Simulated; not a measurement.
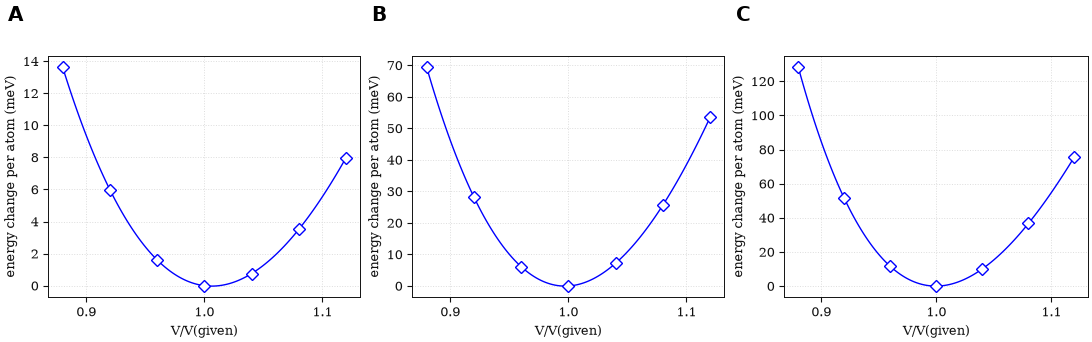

Each panel shows the energy change per atom against V/V(given) for one of these solids: Ag, Im-3m (No. 229), 16.1 Å³/atom; Cs, P6/mmm (No. 191), 96.1 Å³/atom; Lu, P6/mmm (No. 191), 25.7 Å³/atom.

Computed with an electronic-structure code: plane-wave DFT, scalar-relativistic PAW made under PBE with cores redone for the functional, no dispersion; the given relaxed cell is scaled uniformly, energy at zero smearing counts from the unscaled cell, pressure at the given Fermi-Dirac smearing is positive in compression. Level: LDA, no spin polarisation.

> Match the panels to the solids.

A is Cs (energy change per atom from 0.00 meV to 13.63 meV, V0 96.69 Å³/atom, B0 2.41 GPa); B is Lu (energy change per atom from 0.00 meV to 69.44 meV, V0 25.65 Å³/atom, B0 52.4 GPa); C is Ag (energy change per atom from 0 meV to 128 meV, V0 16.11 Å³/atom, B0 134 GPa).

Cost: 21 timed runs behind this needed 1.4 to 8.4 s of wall time each (median 2.6 s), on 2 threads of various Arm Neoverse and Intel Xeon processors. The hosts were shared, so the times are rough. The program was a development build.
